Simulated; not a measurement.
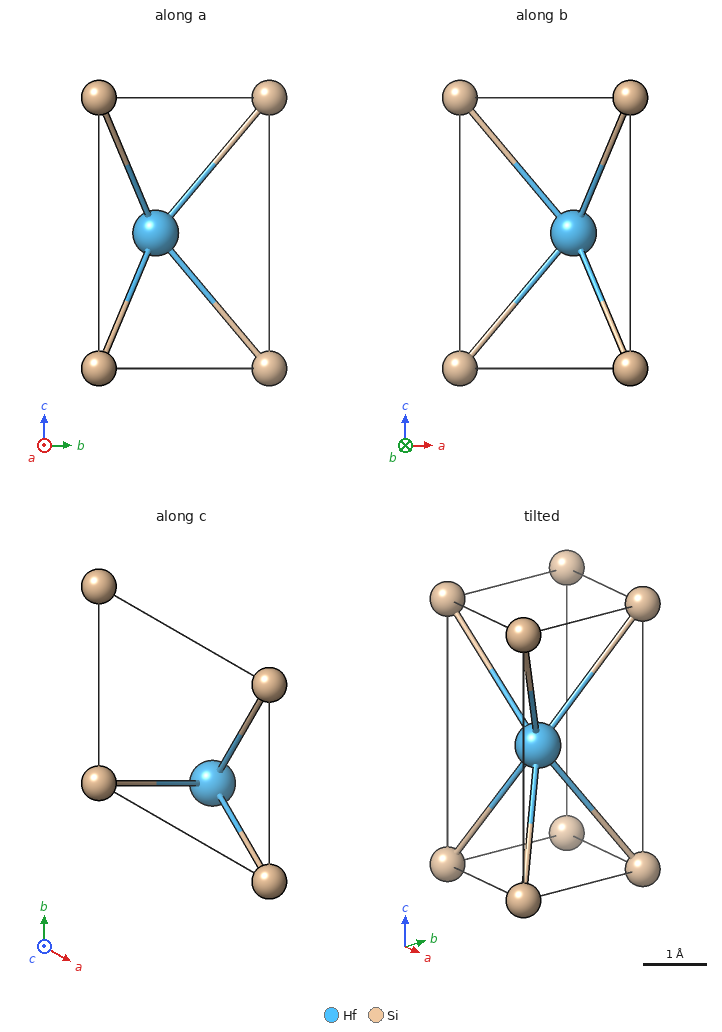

The figure gives a ball-and-stick picture of the atoms, viewed along the a axis, along the b axis, along the c axis and slightly off an axis. The conventional unit cell is drawn as a box.

Lattice parameters: a = 3.126 Å, b = 3.126 Å, c = 4.301 Å, α = 90.00°, β = 90.00°, γ = 120.00°.

Set out the cell and atoms as a table of Wyckoff sites.

Space group P-6m2 (No. 187).
```csv
atom,site,x,y,z
Hf,1f,0.6667,0.3333,0.5000
Si,1a,0.0000,0.0000,0.0000
```

Starting structure: a structure type filled with these elements by a generator (whether the compound takes this form wasn't checked). The structure drawn was relaxed with DFT PBE, scalar-relativistic, plane waves, PAW.

A run of the PBE cell relaxation behind this (2 atoms in its input) took 3.9 min (wall time) on one thread of Arm Neoverse V1, with a peak memory of 0.64 GiB. The host was shared, and the program was a development build.
